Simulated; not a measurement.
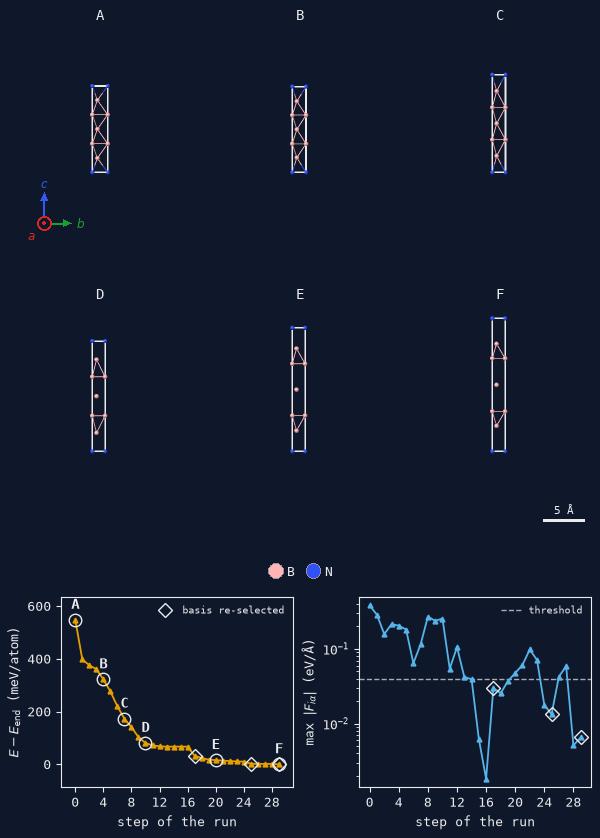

Frames of a relaxation of solid B5N (a generated structure, set up in P-6m2) (coarse preliminary run), marked on the history of the run. The picture is a ball-and-stick view of the cell of the calculation, seen along the a axis.

Level of theory: DFT PBE, scalar-relativistic, plane waves, PAW. Settings: plane-wave cutoff 420 eV; k-point mesh 12 × 12 × 2; occupations gaussian; smearing width 0.1 eV; no spin polarisation; cell and atoms relaxed; force threshold 0.04 eV/Å; at most 70 steps.

Describe the path.

Answer. Over 26 accepted moves (29 points after the start) the energy falls by 548 meV per atom. The largest force component goes from 0.38 to 0.0065 eV/Å. Pressure: −31.58 GPa at the start and 0.01 GPa at the end. The SCF was repeated 3 times at an unchanged geometry on a basis and grid sized afresh for the cell, which shifted the energy by 34.7 meV per atom at most. The largest moves relative to the cell, 0.52 Å, are those of B atoms. N stays in place. The volume changes by +6.5 %, with a = b 2.215 → 1.843 Å (−16.8 %), c 10.768 → 16.576 Å (+53.9 %). Near-neighbour distances that change, for instance: B–B 2.212 → 3.470 Å, B–N 2.186 → 3.360 Å, B–B 2.215 → 1.843 Å, N–N 2.215 → 1.843 Å. The space group stays P-6m2 (No. 187). Energy changes below include the shifts from bases selected anew. From step 0 to 4: B atoms move most (0.08 Å), volume −21.0 %, energy −226 meV per atom. From step 4 to 7: B atoms move most (0.05 Å), volume +4.5 %, energy −149 meV per atom. From step 7 to 10: B atoms move most (0.16 Å), volume +6.3 %, energy −92.0 meV per atom. From step 10 to 20: B atoms move most (0.51 Å), volume +11.8 %, energy −64.9 meV per atom. From step 20 to 29: B atoms move most (0.40 Å), volume +8.6 %, energy −16.0 meV per atom.

| step | E − E(0), meV/atom | largest force component, eV/Å | pressure, GPa | volume, Å³/atom | note |
| --- | --- | --- | --- | --- | --- |
| 0 | 0.00 | 0.3827 | -31.58 | 7.628 |  |
| 1 | -149.96 | 0.2861 | -13.60 | 6.674 |  |
| 2 | -172.21 | 0.1578 | 7.13 | 6.079 |  |
| 3 | -186.85 | 0.2149 | 3.22 | 6.166 |  |
| 4 | -225.89 | 0.2052 | 11.18 | 6.023 |  |
| 5 | -271.30 | 0.1821 | 12.93 | 6.039 |  |
| 6 | -328.04 | 0.0645 | 5.52 | 6.254 |  |
| 7 | -375.00 | 0.1153 | 7.27 | 6.297 |  |
| 8 | -406.54 | 0.2715 | 1.52 | 6.488 |  |
| 9 | -444.86 | 0.2380 | 4.39 | 6.524 |  |
| 10 | -466.98 | 0.2548 | 1.49 | 6.693 |  |
| 11 | -475.80 | 0.0545 | 2.21 | 6.851 |  |
| 12 | -479.48 | 0.1058 | -1.39 | 6.907 |  |
| 13 | -480.73 | 0.0422 | 0.31 | 6.842 |  |
| 14 | -480.77 | 0.0394 | 0.36 | 6.834 |  |
| 15 | -480.84 | 0.0062 | -0.11 | 6.849 |  |
| 16 | -480.84 | 0.0018 | -0.07 | 6.852 |  |
| 17 | -515.58 | 0.0300 | 3.31 | 6.852 | same geometry, new basis |
| 18 | -523.56 | 0.0256 | 1.86 | 7.025 |  |
| 19 | -530.32 | 0.0372 | 0.32 | 7.252 |  |
| 20 | -531.85 | 0.0476 | 0.26 | 7.484 |  |
| 21 | -533.78 | 0.0612 | 0.28 | 7.637 |  |
| 22 | -535.59 | 0.0985 | 0.53 | 7.768 |  |
| 23 | -536.73 | 0.0710 | -1.20 | 7.840 |  |
| 24 | -537.60 | 0.0178 | 0.25 | 7.736 |  |
| 25 | -545.39 | 0.0134 | 1.24 | 7.736 | same geometry, new basis |
| 26 | -546.51 | 0.0426 | 0.78 | 7.973 |  |
| 27 | -546.05 | 0.0586 | -0.72 | 8.156 |  |
| 28 | -546.31 | 0.0051 | -0.03 | 8.128 |  |
| 29 | -547.90 | 0.0065 | 0.01 | 8.128 | same geometry, new basis |

Timing: the PBE cell relaxation behind this (6 atoms in its input) took 1.8 min (wall time) on one thread of Arm Neoverse V1, with a peak memory of 0.33 GiB. Command: `dft run input.yaml --threads 1 --pin off --max-ram 2560MiB --backend cpu --events-out ev --progress --plain --runs-dir out`. The host was shared with other jobs. The program was a development build.
